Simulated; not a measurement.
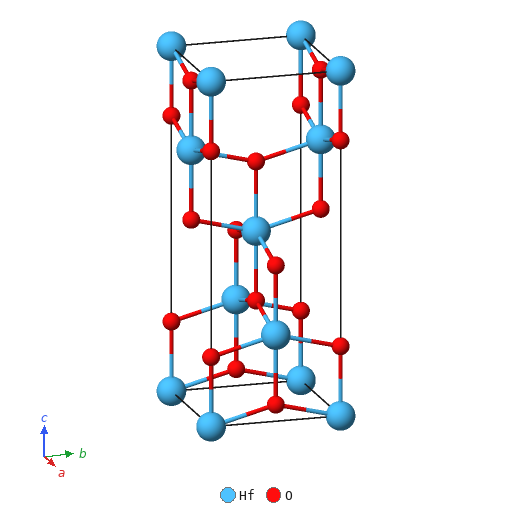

System: HfO₂, space group I4_1/amd (No. 141) (cell built by us, not taken from a database). The picture shows the conventional cell.

Input of the run:
```
crystal:
  lattice:
    - [-2.0093272361, 2.0093272361, 5.3234698388]
    - [2.0093272361, -2.0093272361, 5.3234698388]
    - [2.0093272361, 2.0093272361, -5.3234698388]
  atoms:
    - { symbol: Hf, position: [0.0, 0.0, 0.0] }
    - { symbol: Hf, position: [0.75, 0.25, 0.5] }
    - { symbol: O, position: [0.7983060598, 0.7983060598, 0.0] }
    - { symbol: O, position: [0.9516939402, 0.4516939402, 0.5] }
    - { symbol: O, position: [0.5483060598, 0.0483060598, 0.5] }
    - { symbol: O, position: [0.2016939402, 0.2016939402, 0.0] }
basis:
  ecutwfc: 420
kpoints:
  mp_grid: { grid: [8, 8, 8] }
hamiltonian:
  xc: pbe
scf:
  occupations: { method: fixed }
output:
  eigenvalues: true
phonons:
  method: dfpt
  dielectric: true
  rigid_motions: translations
  eigenvectors: true
```

Run as:
```bash
dft run input.yaml --threads 4 --pin off --max-ram 8192MiB --backend cpu --events-out ev --progress --plain --runs-dir out
```

How it was computed, with an electronic-structure code: infrared-active and silent optical phonons at the zone centre of an insulator with atoms at rest in the given cell, intensity summed over the level, zero macroscopic field, imaginary frequencies are negative; PAW. Level: PBE, no spin polarisation.

- wave cutoff: 420 eV
- k mesh: 8×8×8
- occupations: fixed
- pressure: 0 GPa

Predict the infrared spectrum of the zone-centre phonons.

The strongest infrared line is at 453.6 cm⁻¹, followed by 345.1 (43 % of it) and 262.9 (26 % of it).

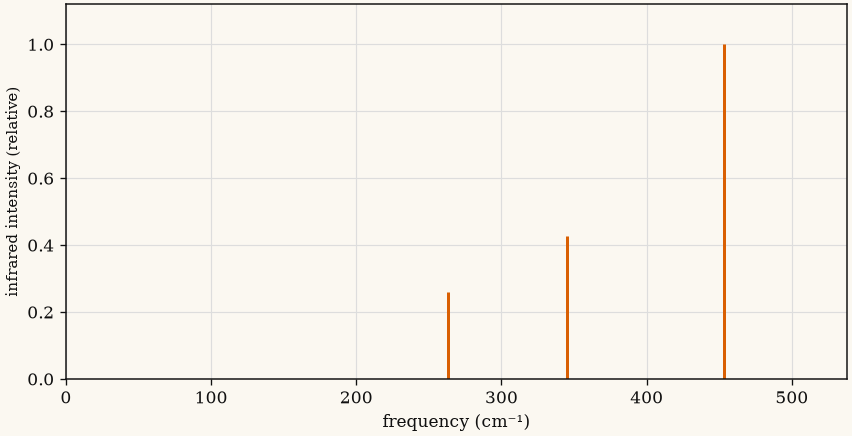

The spectrum is scaled to its strongest line. These are zero-field (TO) frequencies; inactive modes don't show.

Run time: the PBE phonon run behind this needed 9.5 min of wall time on 4 threads of Arm Neoverse V1, with a peak memory of 4 GiB. The host was shared, so the time is rough. The program was a development build.
